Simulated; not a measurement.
```xyz
12
Lattice="9.3900 0.0000 0.0000 0.0000 2.9300 0.0000 0.0000 0.0000 4.7433" Properties=species:S:1:pos:R:3 pbc="T T T"
V     1.2826    0.7325    0.3833
V     8.1074    2.1975    4.3600
V     3.4124    2.1975    2.7549
V     5.9776    0.7325    1.9884
O     7.2433    0.7325    0.6670
O     2.1467    2.1975    4.0763
O     6.8417    2.1975    3.0387
O     2.5483    0.7325    1.7046
O     9.1237    0.7325    3.7419
O     0.2663    2.1975    1.0014
O     4.9613    2.1975    1.3702
O     4.4287    0.7325    3.3731
```

Space group Pnma; spin-polarised.

The calculation used DFT, PBE, plane-wave PAW, default files, scalar-relativistic, frozen cores.

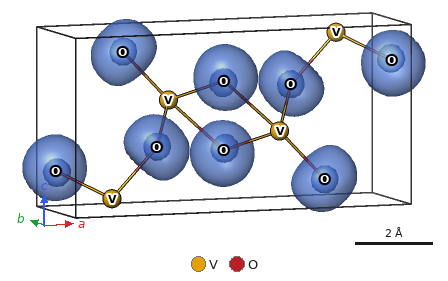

VO2. Isosurface of the electron localisation function at 0.7 (blue), seen slightly off an axis. Core shells and regions of very low density are left out. Sticks mark near contacts.

In a PAW calculation such maps are meaningful between the atoms, not at the nuclei.

> Where are the electrons localised?

The ELF exceeds this value in eight regions wrapped around O (the valence shell of each), counted in one cell of 12 atoms. Regions shared between cells count once. Profiles from the grid: V–O (1.83 Å): the ELF peaks at about 0.85 in the valence shell of O, 0.6 Å from its nucleus, and is about 0.20 at the midpoint (no shared electron pair shows on this line). V–O (1.89 Å): the ELF peaks at about 0.80 in the valence shell of O, 0.6 Å from its nucleus, and is about 0.25 at the midpoint (no localised pair shows between them).

The run behind this (12 atoms in its input) needed 40 s on 4 threads of AMD EPYC 9R45 (Zen 5), with a peak memory of 1.8 GiB. Command: `dft run input.yaml --threads 4 --pin off --max-ram 8192MiB --backend cpu --events-out ev --progress --plain --runs-dir out`. The host was shared, so the time is rough. The program was a development build.
